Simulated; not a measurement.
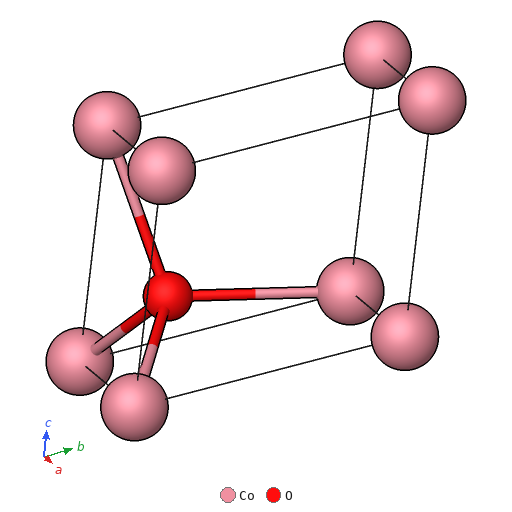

System: CoO, space group F-43m (No. 216) (cell built by us, not taken from a database). The picture shows the cell.

Structure:
```yaml
crystal:
  lattice:
    - [0.00000, 2.24997, 2.24997]
    - [2.24997, 0.00000, 2.24997]
    - [2.24997, 2.24997, 0.00000]
  atoms:
    - { symbol: Co, position: [0.00000, 0.00000, 0.00000] }
    - { symbol: O, position: [0.25000, 0.25000, 0.25000] }
```

Method: several magnetic starts of one crystal ranked at fixed atoms, signs over the magnetic atoms (u up, d down), a propagation vector with a half doubling the cell with reversed moments; plane-wave DFT of a periodic cell, U on orthogonalised atomic d orbitals. Level: PBE. Hubbard U_eff: Co 5 eV.

- cell charge: 0 e
- exact exchange fraction: 0
- dispersion correction: none
- potentials: PAW default
- wave cutoff: 420 eV
- k mesh: 16x16x16
- k shift: none
- occupation rule: Gaussian
- occupation width: 0.05 eV

The k mesh is that of the cell as given; doubled cells use half as many points along the doubled vectors; key: 1 = ferromagnetic; 2 = antiferromagnetic doubled q=(0 1/2 1/2).

Predict the energy above the lowest of each magnetic start.

Among these starts the lowest is no. 2; no. 1 is 52.1 meV/atom higher. The largest site moment, in μB, is 2.472 for no. 1 and 2.412 for no. 2. The final order is ferromagnetic for no. 1 and antiferromagnetic for no. 2.

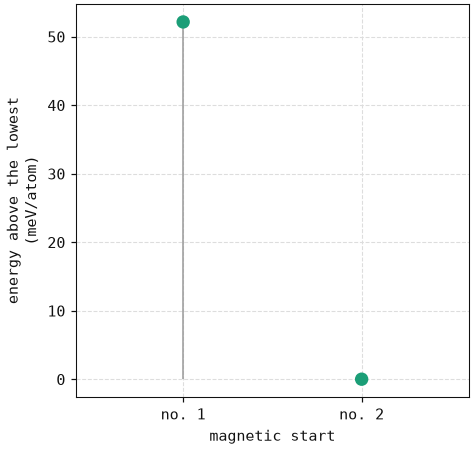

Caveats: the state may not be the lowest.

Time and hardware: of two timed runs behind this (PBE+U single point; inputs of 2 to 4 atoms), the shorter took 1.7 min of wall time and the longer 2.8 min, on one thread of Arm Neoverse V1. Launch command: `dft run input.yaml --threads 1 --pin off --max-ram 2560MiB --backend cpu --events-out ev --progress --plain --runs-dir out`. The hosts were shared, so the times are rough. The program was a development build.
